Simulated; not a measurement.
System: SnSe₂, space group P-3m1 (No. 164) (cell built by us, not taken from a database).

Input of the run:
```
crystal:
  lattice:
    - [3.8405677617, 0.0, 0.0]
    - [-1.9202838809, 3.3260292466, 0.0]
    - [0.0, 0.0, 6.5063710246]
  atoms:
    - { symbol: Sn, position: [0.0, 0.0, 0.0] }
    - { symbol: Se, position: [0.3333333333, 0.6666666667, 0.2418655614] }
    - { symbol: Se, position: [0.6666666667, 0.3333333333, 0.7581344386] }
basis:
  ecutwfc: 500
  ecutrho_ratio: 4
kpoints:
  mp_grid: { grid: [10, 10, 6] }
hamiltonian:
  xc: r2scan
scf:
  occupations: { method: gaussian, width: 0.05 }
output:
  forces: true
  stress: true
  eigenvalues: true
elastic:
  mode: relaxed_ion
  stencil: two_point
```

Command:
```bash
dft run input.yaml --threads 4 --pin off --max-ram 7168MiB --backend cpu --events-out ev --progress --plain --runs-dir out
```

Calculation: plane-wave density functional theory, PAW datasets, Gaussian smearing 0.05 eV: elastic constants from the stress of strained cells with relaxed atoms, Voigt order in the Cartesian frame of the cell vectors, engineering shear strains. Level: r2SCAN, no spin polarisation.

- PAW set: soft_2
- wave cutoff: 500 eV
- k mesh: 10×10×6
- symmetry use: detected

Predict the linear compressibility under hydrostatic pressure as a function of direction in the xy, xz and yz planes.

The linear compressibility is 4.43, 4.43 and 65.5 1/TPa along x, y and z. Over all directions E runs from 13.0 to 95.4 GPa, a ratio of 7.4, a strong anisotropy. E is 95.4 GPa along x, 95.4 GPa along y and 13.8 GPa along z, and 18.2 GPa along the body diagonal x + y + z. The Hill averages are K = 23.5 GPa and G = 15.5 GPa, Poisson's ratio 0.23; K/G = 1.52.

Stiffness matrix C (GPa), Voigt order:
```tsv
	xx	yy	zz	yz	xz	xy
xx	104.0	27.0	6.4	-0.2	0.0	0.0
yy	27.0	104.0	6.4	0.2	0.0	0.0
zz	6.4	6.4	14.4	0.0	0.0	0.0
yz	-0.2	0.2	0.0	5.1	0.0	0.0
xz	0.0	0.0	0.0	0.0	5.1	-0.2
xy	0.0	0.0	0.0	0.0	-0.2	38.5
```

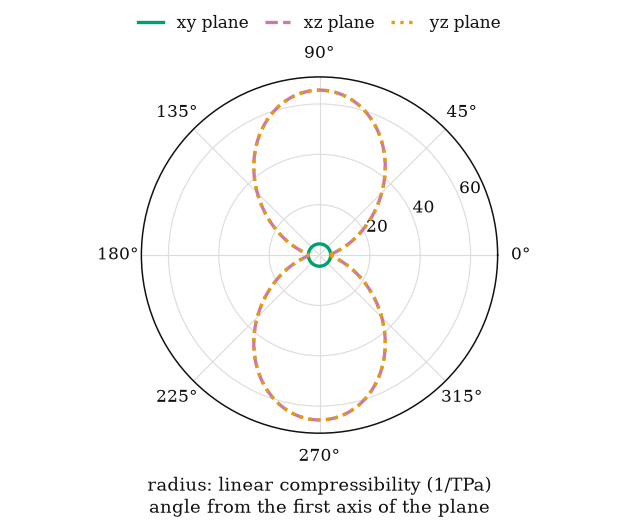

Keep in mind: no dispersion term, layers or molecules are underbound.

Time and hardware: the r2SCAN elastic-constant run behind this (3 atoms in its input) took 94 s of wall time on 4 threads of AMD EPYC 9R45 (Zen 5), with a peak memory of 1 GiB. The host was shared, so the time is rough. The program was a development build.
